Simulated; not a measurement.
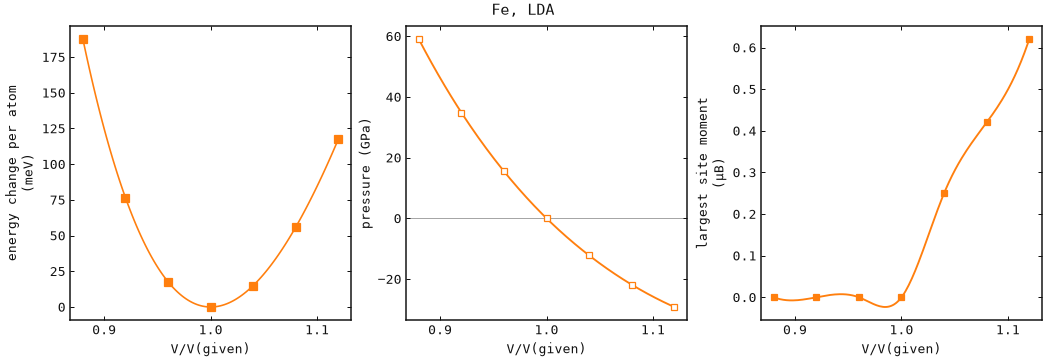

The figure shows the energy change per atom, pressure and largest site moment against V/V(given) for Fe, space group P6_3/mmc (No. 194).

Structure:
```
Fe
1.0
     2.39603    0.00000    0.00000
    -1.19801    2.07502    0.00000
     0.00000    0.00000    7.71325
Fe
4
Direct
  0.00000 0.00000 0.00000
  0.00000 0.00000 0.50000
  0.33333 0.66667 0.25000
  0.66667 0.33333 0.75000
```

How it was computed, with an electronic-structure code: plane-wave DFT, scalar-relativistic PAW made under PBE with cores redone for the functional, no dispersion; the given relaxed cell is scaled uniformly, energy at zero smearing counts from the unscaled cell, pressure at the given Fermi-Dirac smearing is positive in compression. Level: LDA, spin-polarised.

- wave cutoff: 420 eV
- smearing width: 0.05 eV
- k mesh: 17×17×5

V(given) is 9.59 Å³/atom.

Q: Give the fitted equation-of-state parameters.

A: A third-order Birch–Murnaghan fit gives V0 = 9.59 Å³/atom, B0 = 340 GPa and B′ = 4.8.

Q: What does the pressure do across the range?

A: It falls from 59.02 GPa at V/V(given) 0.88 to −29.20 GPa at 1.12, and changes sign near 1.00.

Q: What does the largest site moment do across the range?

A: It rises from 0.00 μB at V/V(given) 0.88 to 0.62 μB at 1.12; the moment is lost at 0.88, 0.92, 0.96 and 1.00.

Keep in mind: search for a lower magnetic state is off.

Run times: 7 timed runs behind this (inputs of 4 atoms) needed 19 to 36 s of wall time each (median 26 s), on 2 threads of Intel Xeon Platinum 8375C (Ice Lake). The hosts were shared with other jobs. The program was a development build.
